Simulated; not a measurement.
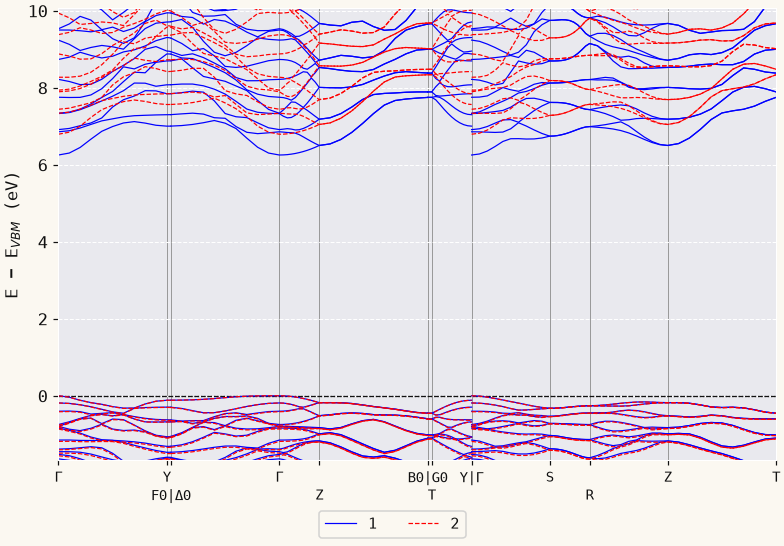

Band structures of LiBH4, space group Aea2 (No. 41), 24 atoms in the cell, by two methods on the same cell. Each is counted from its own valence-band top.

Q: Which curve is which? The methods: PBE, r2SCAN.

A: 1 is PBE; 2 is r2SCAN. PBE gives a gap of 6.25 eV along the path and r2SCAN gives a gap of 6.79 eV along the path.

Settings. PBE: DFT PBE, scalar-relativistic, plane waves, PAW, no spin polarisation, 4×6×6 k mesh, 420 eV cutoff. r2SCAN: DFT r2SCAN, scalar-relativistic, plane waves, PAW, no spin polarisation, 4×6×6 k mesh, 500 eV cutoff.

The structure is an invented one, so it need not be a known or stable phase.

Run times: of two timed runs behind this (inputs of 24 atoms), the shorter needed 5.2 min of wall time and the longer 8.7 min, on one thread of Arm Neoverse V2. The hosts were shared, and the program was a development build.
